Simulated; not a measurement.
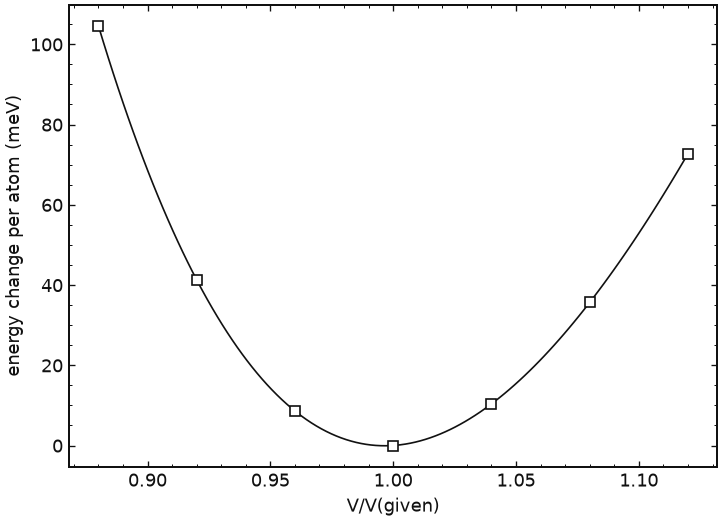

Plotted: energy change per atom against V/V(given).

Computed with an electronic-structure code: plane-wave DFT, scalar-relativistic PAW made under PBE with cores redone for the functional, no dispersion; the given relaxed cell is scaled uniformly, energy at zero smearing counts from the unscaled cell, pressure at the given Fermi-Dirac smearing is positive in compression. Level: BLYP, no spin polarisation.

Question: For which of these solids was it computed?
A. Ni, P6/mmm (No. 191), 11.6 Å³/atom
B. Sb, P6/mmm (No. 191), 30.5 Å³/atom
C. Pt, P6_3/mmc (No. 194), 16.8 Å³/atom
D. Ga, P6_3/mmc (No. 194), 21.7 Å³/atom

Answer: A, Ni: energy change per atom from 0 meV to 105 meV, V0 11.6 Å³/atom, B0 165 GPa. The others give: Pt, energy change per atom from 0 meV to 187 meV, V0 16.75 Å³/atom, B0 195 GPa; Sb, energy change per atom from 0.00 meV to 70.29 meV, V0 30.39 Å³/atom, B0 43.1 GPa; Ga, energy change per atom from 0.00 meV to 38.50 meV, V0 21.66 Å³/atom, B0 30.7 GPa.

For Ni, limits of the calculation: held non-magnetic: a magnetic state may lie lower.

Timing: 28 timed runs behind this (BLYP equation of state; inputs of 2 to 4 atoms) needed 0.83 to 6.3 s of wall time each (median 3 s), on 2 threads of Arm Neoverse V1 (where recorded). Some hosts were shared, so the times are rough. The program was a development build.
